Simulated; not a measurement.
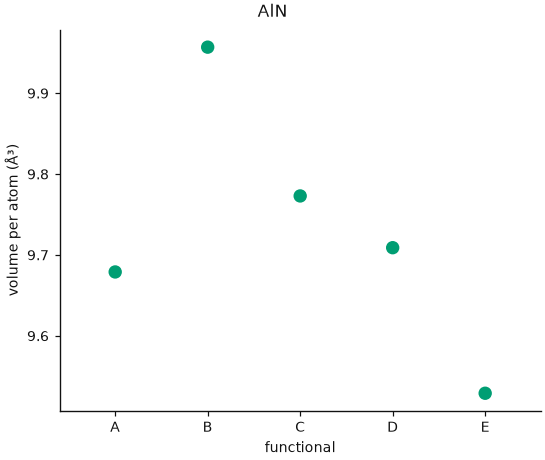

The figure shows the volume per atom by functional for AlN. The labels are replaced by letters. In alphabetical order the cases are: HSE06; LDA; PBE; PBEsol; r2SCAN.

Method: relaxed lattice of one prototype by several density functionals, zero stress, symmetry kept, spin-unpolarised plane waves.

- prototype: h-MgO (five-fold)
- atoms in cell: 4
- periodic directions: 3

> Which letter stands for which functional?

A: HSE06 (9.679 Å³); B: PBE (9.957 Å³); C: PBEsol (9.773 Å³); D: r2SCAN (9.709 Å³); E: LDA (9.529 Å³).

Run times: 5 timed runs behind this (inputs of 4 atoms) took 14 to 59 s of wall time each (median 17 s), on 2 threads of Arm Neoverse N1. The hosts were shared, and the program was a development build.
